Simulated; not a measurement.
**A series of single points on Mo**

System: Mo (P6/mmm, 3 atoms in the cell).
Method: DFT, RPBE, plane waves (420 eV) with PAW, scalar-relativistic, no spin polarisation.

The 5 runs differ only in the geometry, by an even scaling of the cell at fixed fractional positions.

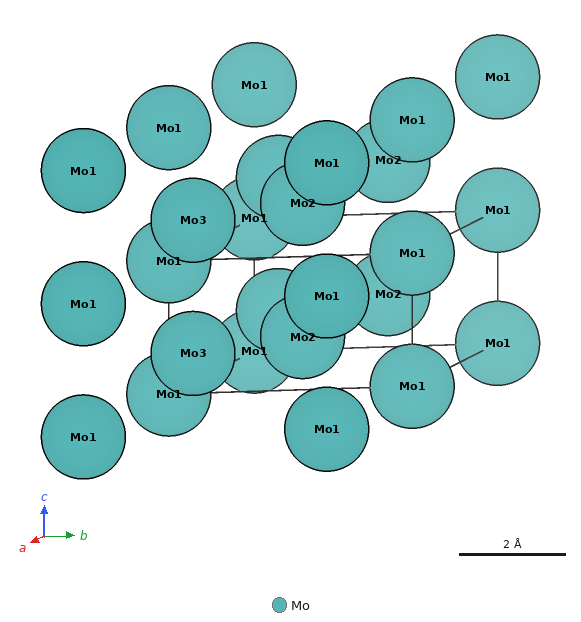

Figure 1. The structure of run 3 (spheres-only view of the cell of the calculation, repeated 2 × 1 × 2, seen slightly off an axis; atoms are numbered from 1 in the order of the input).

**Input of run 3**
```yaml
crystal:
  lattice:
    - [4.6906993487, 0.0, 0.0]
    - [-2.3453496744, 4.0622647975, 0.0]
    - [0.0, 0.0, 2.5752274974]
  atoms:
    - { symbol: Mo, position: [0.0, 1.0, 0.0] }
    - { symbol: Mo, position: [0.3333333333, 0.6666666667, 0.5] }
    - { symbol: Mo, position: [0.6666666667, 0.3333333333, 0.5] }
hamiltonian:
  xc: rpbe
  pseudopotentials:
    kind: paw
    paw:
      Mo: "pseudopotentials/Mo.paw"
basis:
  ecutwfc: 420
  fft_grid_basis: typed
kpoints:
  mp_grid: { grid: [9, 9, 14], shift: [0, 0, 0] }
magnetization:
  spin_polarized: false
scf:
  occupations: { method: fermi_dirac, width: 0.1 }
  lower_state_search: "off"
output:
  stress: true
```

Command:
```bash
dft run input.yaml --threads 2 --pin off --max-ram 5120MiB --backend cpu --events-out ev --progress --plain --runs-dir out
```

Lattice vectors (Å) and fractional positions of run 3:
```
   4.690699    0.000000    0.000000
  -2.345350    4.062265    0.000000
   0.000000    0.000000    2.575227
Mo -0.000000  1.000000  0.000000
Mo  0.333333  0.666667  0.500000
Mo  0.666667  0.333333  0.500000
```

Run 2 differs from it as follows:
```diff
-    - [4.6906993487, 0.0, 0.0]
-    - [-2.3453496744, 4.0622647975, 0.0]
-    - [0.0, 0.0, 2.5752274974]
+    - [4.6273037483, 0.0, 0.0]
+    - [-2.3136518742, 4.0073625971, 0.0]
+    - [0.0, 0.0, 2.5404228593]
```

**Results, with one run withheld**

| run | volume per atom (Å³) | free energy per atom, from the lowest run given (meV) | pressure (GPa) |
| --- | --- | --- | --- |
| 1 | 14.394 | 208.28 | 37.89 |
| 2 | 15.703 | ? | ? |
| 3 | 16.357 | 0.00 | 0.04 |
| 4 | 17.011 | 17.18 | −8.16 |
| 5 | 18.320 | 136.29 | −20.16 |

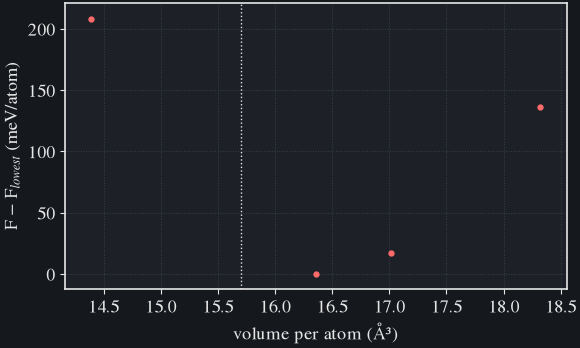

Figure 2. Free energy per atom of the runs given; the dotted line marks run 2.

Fit the runs given and predict run 2.

A quadratic polynomial in V^(−2/3) (the Birch–Murnaghan form), fitted to the 4 runs given, misses them by at most 0.25 meV per atom. With x = V^(−2/3) − 0.15482 Å⁻², it reads F = 0.3007 − 650.79 x + 1.0806e+06 x² (meV per atom). At run 2 it gives 20.64 meV per atom, and the run itself gives 20.05. The slope of the fit gives a pressure −dF/dV of 10.19 GPa there, and the run prints 10.13 GPa. The two needn't agree exactly: the fit is approximate, and the printed stress carries an error of its own. The fit has its minimum at 16.368 Å³ per atom, where V d²F/dV² gives 226 GPa. Cell shape and fractional positions are held, so this is the stiffness under even scaling; the relaxed bulk modulus wasn't computed.

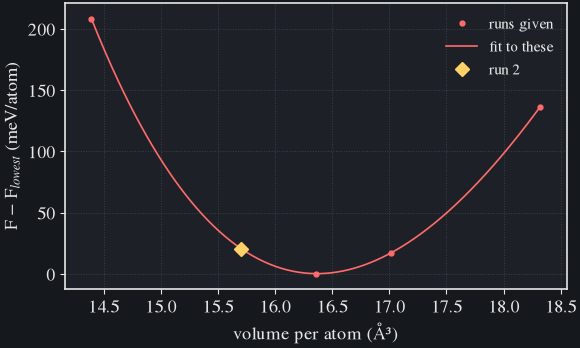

Figure 3. The fit and the withheld run.

**Output, shortened to warnings, some set-up lines, iterations and results (run 2)**
```
Basis set: ecut = 420 eV, 915 PW (Γ)
Symmetry: 24 space group operations
k-points: 96 of 1134
Initial density: superposition of atomic densities (neutral atoms: chi_scale 0, normalization atom), corrected by the library's trained network
[...]
SCF iter   1: F=—  HF=-14887.908330 eV  |F-HF|=—  |Δ(HF+E_count)|=         —  Δρ=1.18e-2  dr2=1.45e-1  ethr=1.77e-3  ⟨swp⟩=5.0  Hψ=10033  notcnv=0
SCF iter   2: F=—  HF=-14887.903536 eV  |F-HF|=—  |Δ(HF+E_count)|=   4.79e-3  Δρ=8.89e-3  dr2=9.28e-2  ethr=3.45e-4  ⟨swp⟩=1.0  Hψ=3264  notcnv=0
SCF iter   3: F=—  HF=-14887.894699 eV  |F-HF|=—  |Δ(HF+E_count)|=   8.84e-3  Δρ=1.33e-3  dr2=5.75e-4  ethr=2.21e-4  ⟨swp⟩=1.7  Hψ=2712  notcnv=0
SCF iter   4: F=—  HF=-14887.894481 eV  |F-HF|=—  |Δ(HF+E_count)|=   2.19e-4  Δρ=4.22e-4  dr2=5.64e-5  ethr=1.37e-6  ⟨swp⟩=2.0  Hψ=4367  notcnv=0
SCF iter   5: F=—  HF=-14887.894487 eV  |F-HF|=—  |Δ(HF+E_count)|=   5.94e-6  Δρ=1.31e-4  dr2=5.13e-6  ethr=1.34e-7  ⟨swp⟩=2.5  Hψ=3538  notcnv=0
SCF iter   6: F=—  HF=-14887.894487 eV  |F-HF|=—  |Δ(HF+E_count)|=   6.79e-7  Δρ=2.30e-5  dr2=2.10e-7  ethr=1.22e-8  ⟨swp⟩=2.6  Hψ=3995  notcnv=0
SCF iter   7: F=-14887.894487 eV  HF=-14887.894487 eV  |F-HF|=3.89e-10  |Δ(HF+E_count)|=   5.88e-9  Δρ=3.23e-6  dr2=2.08e-9  ethr=2.38e-10  ⟨swp⟩=4.0  Hψ=7867  notcnv=0
SCF 1 converged in 7 iterations: F = -14887.894487 eV  dr2 = 2.08e-9
SCF converged after 7 iterations
Free energy (F): -14887.894487 eV
Harris-Foulkes:  -14887.894487 eV  (|F-HF|=3.89e-10)
Internal energy: -14887.770586 eV  (E = F + TS)
E sigma→0 (E₀):  -14887.832537 eV
Entropy (-TS):   -0.123901 eV (-41.300 meV/atom)
Fermi energy:    20.890935 eV
--- Per-component energies (eV) ---
  E_band       = -163.107789
  E_kinetic    = 1326.643878
  E_local      = -2391.762420  (includes V_loc(G=0)·N_el)
  E_nonlocal   = 427.961249
  E_hartree    = 796.315942
  E_xc         = -551.610828
  E_vxc        = -687.740712  (∫ρ·V_xc dr)
  E_paw        = -9625.113250  (= ΣΔE_a)
  E_vpaw       = -430.842984  (= ΣTr[D̂ρ^β])
  E_aug_tail   = 0.000146  (compensation charges beyond the density's cutoff)
  E_ewald      = -4869.932057
  E_core_change = -0.273248  (= ΣΔE_core)
  E_smearing   = -0.123901  (= −TS)
  E_closure    = -0.000000  (closes the sum)
  Σ components = -14887.894487   (vs F -14887.894487, Δ=0.00e0)
--- Stress (GPa, compression-positive) ---
       10.167104       0.000000       0.000000
        0.000000      10.167104       0.000000
        0.000000       0.000000      10.068536
  P = ⅓ Tr σ = 10.1342 GPa (101.342 kbar)
```

Timing: 5 timed runs behind this (RPBE equation of state; inputs of 3 atoms) took 2.3 to 2.6 s of wall time each (median 2.5 s), on 2 threads of Arm Neoverse V2. The hosts were shared, and the program was a development build.
